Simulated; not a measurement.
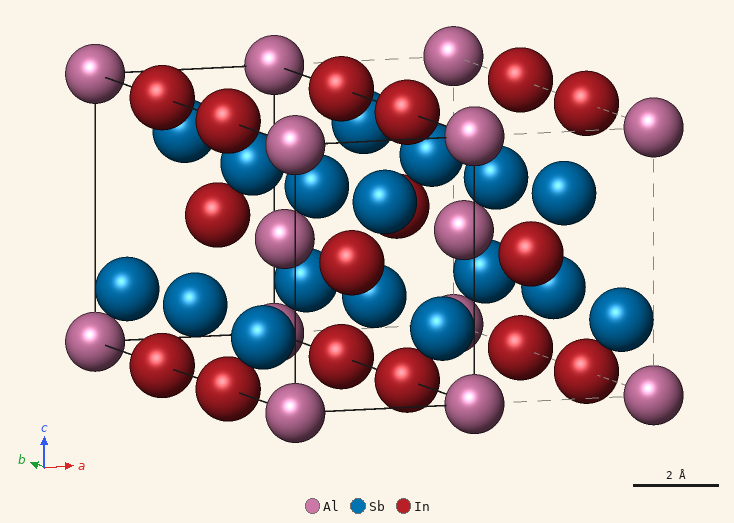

The crystal in a spheres-only representation, seen slightly off an axis. The structure is repeated 2×1×1 times; solid lines mark one conventional unit cell.

AlIn$_{2}$Sb$_{3}$, space group Imm2 (No. 44), a = 4.54 Å, b = 13.62 Å, c = 6.42 Å, α = 90.00°, β = 90.00°, γ = 90.00°.

Level of theory: difference of finished runs, DFT, PBE, plane waves, PAW. Settings were a plane-wave cutoff of 420 eV.

**What is the electronic character?**

A semiconductor at this level, with a gap of 0.17 eV.

Provenance: a structure type filled with these elements by a generator (whether the compound takes this form wasn't checked). Earlier steps of the study, as a rule a relaxation of our own, may have changed the cell and positions, so they can lie some per cent off the listed ones. The program was used for an electronic-structure calculation on it.
